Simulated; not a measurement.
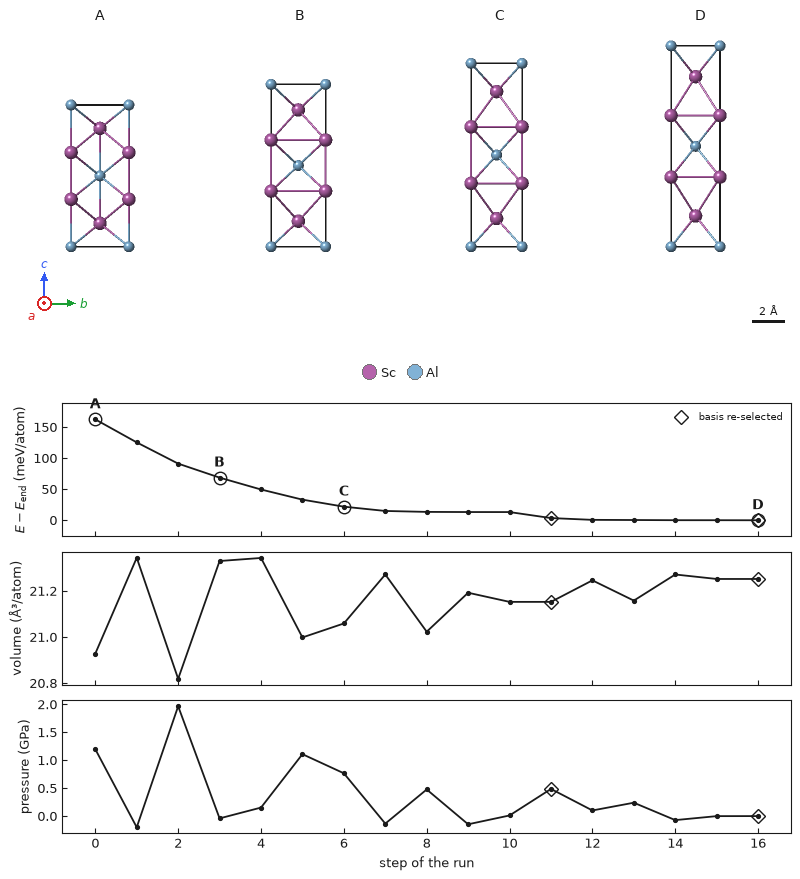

Frames of a relaxation of solid Sc2Al (built on the MoSi2 (C11b) type), marked on the history of the run. The picture is a ball-and-stick view of the conventional cell (2 times the calculation's cell), seen along the a axis. Lengths and directions refer to the drawn axes.

Case: MoSi2 (C11b) type (I4/mmm, No. 139).

Theory: DFT r2SCAN, scalar-relativistic, plane waves, PAW.

Input
```yaml
crystal:
  lattice:
    - [-1.8564911907, 1.8564911907, 4.5542049521]
    - [1.8564911907, -1.8564911907, 4.5542049521]
    - [1.8564911907, 1.8564911907, -4.5542049521]
  atoms:
    - { symbol: Sc, position: [0.665, 0.665, 0.0] }
    - { symbol: Sc, position: [0.335, 0.335, 0.0] }
    - { symbol: Al, position: [0.0, 0.0, 0.0] }
basis:
  ecutwfc: 500
kpoints:
  mp_grid: { grid: [18, 18, 18] }
hamiltonian:
  xc: r2scan
scf:
  occupations: { method: gaussian, width: 0.1 }
output:
  forces: true
  stress: true
  eigenvalues: true
relax:
  adjacent_minimum: "off"
  f_tol: 0.01
  max_steps: 80
  cell: { stress_tol: 0.05 }
```

Launched with:
```bash
dft run input.yaml --threads 1 --pin off --max-ram 3072MiB --backend cpu --events-out ev --progress --plain --runs-dir out
```

### What happens along the run?

The largest moves relative to the cell, 0.15 Å, are those of Sc1 and Sc2. Sc2 goes along +c. Al stays in place. Cell: a = b 3.713 → 3.143 Å (−15.3 %), c 9.108 → 12.907 Å (+41.7 %). Volume +1.5 %. Near-neighbour distances that change, for instance: Sc1–Al3 3.051 → 4.475 Å, Sc1–Sc2 3.006 → 3.957 Å, Sc1–Sc1 3.713 → 3.143 Å, Sc1–Sc2 (another image) 3.048 → 3.343 Å. Near contacts open, among them: Sc1–Sc2 (3.01 → 3.96 Å). The space group stays I4/mmm (No. 139). After 14 accepted moves (16 points after the start) the energy has fallen by 163 meV per atom. The largest force component goes from 0.24 to 0.0004 eV/Å. The pressure goes from 1.20 to 0.00 GPa. At 2 points the geometry stayed and the basis and grid were re-selected for the new cell (energy shift of 9.7 meV per atom at most each time). Cost: 21 min on 1 thread of Arm Neoverse V1 (shared host), peak memory 0.99 GiB. Energy changes below include the shifts from bases selected anew. From step 0 to 3: Sc atoms move most (0.08 Å), volume +1.9 %, energy −93.8 meV per atom. From step 3 to 6: Sc atoms move most (0.04 Å), volume −1.3 %, energy −46.8 meV per atom. From step 6 to 16: volume +0.9 %, energy −21.9 meV per atom.

```csv
step,"E − E(0), meV/atom","largest force component, eV/Å","pressure, GPa","volume, Å³/atom",note
0,0.00,0.2440,1.20,20.928,
1,-37.04,0.0937,-0.20,21.344,
2,-71.25,0.1398,1.97,20.819,
3,-93.81,0.2165,-0.04,21.330,
4,-112.93,0.2045,0.15,21.343,
5,-129.28,0.0921,1.11,20.998,
6,-140.61,0.0011,0.77,21.059,
7,-147.52,0.0316,-0.13,21.272,
8,-149.03,0.0533,0.48,21.023,
9,-149.27,0.0137,-0.15,21.192,
10,-149.31,0.0004,0.01,21.153,
11,-158.97,0.0011,0.49,21.153,"same geometry, new basis"
12,-161.86,0.0173,0.10,21.246,
13,-162.12,0.0614,0.24,21.158,
14,-162.40,0.0011,-0.07,21.272,
15,-162.43,0.0003,0.00,21.252,
16,-162.51,0.0004,0.00,21.252,"same geometry, new basis"
```
